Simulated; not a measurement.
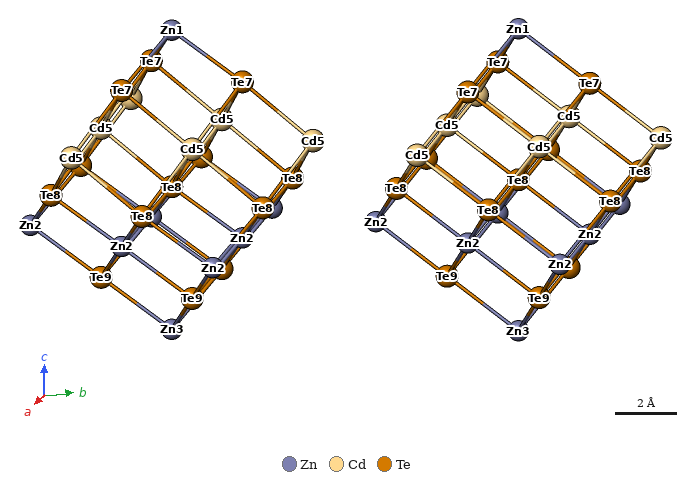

Two geometries of a crystal of Zn3Cd2Te5 (a generated structure, set up in R-3m) (coarse preliminary run), drawn at one scale. One is the start of a relaxation, the other its converged end. A ball-and-stick model of the atoms within 5.8 Å of the atom that moves most (axes of the conventional cell (3 times the calculation's cell)), seen slightly off an axis. Lengths and directions refer to the drawn axes.

These are results of an electronic-structure code, DFT PBE, scalar-relativistic, plane waves, PAW, not measurements. Set-up: plane-wave cutoff 420 eV; k-point mesh 6 × 6 × 6; occupations gaussian; smearing width 0.1 eV; no spin polarisation; cell and atoms relaxed; force threshold 0.04 eV/Å; at most 70 steps.

Which of the two is the end point?

The left one is the relaxed one. The largest moves relative to the cell, 0.20 Å, are those of Te8 and Te10. Te8 goes along −c. Largest moves by element: Te 0.20 Å, Zn 0.08 Å, Cd 0.05 Å. The volume changes by −2.1 %, with a = b 4.215 → 4.175 Å (−1.0 %), c 51.626 → 51.550 Å (−0.1 %). Near-neighbour distances that change, for instance: Zn2–Te8 2.981 → 2.897 Å, Zn1–Te7 2.981 → 2.906 Å, Cd5–Te7 2.981 → 3.049 Å, Cd5–Te8 2.981 → 3.044 Å. Among the angles between lasting bonds that change: Zn1–Te7–Cd5 180.0° → 176.2°, Te7–Cd5–Te7 90.0° → 86.4°, Cd5–Te7–Cd5 90.0° → 86.4°. The space group stays R-3m (No. 166). Over 2 accepted moves (3 points after the start) the energy falls by 22.1 meV per atom. Largest force component: 0.7 eV/Å at the start, 0.026 eV/Å at the end. The pressure goes from −0.67 to −0.14 GPa. At 1 point the geometry stayed and the basis and grid were re-selected for the new cell (energy shift of 0.2 meV per atom at most each time). The run took 2.2 min on 4 threads of Intel(R) Xeon(R) Processor @ 2.50GHz (Skylake/Cascade Lake), with other jobs on the host, peak memory 1.2 GiB.
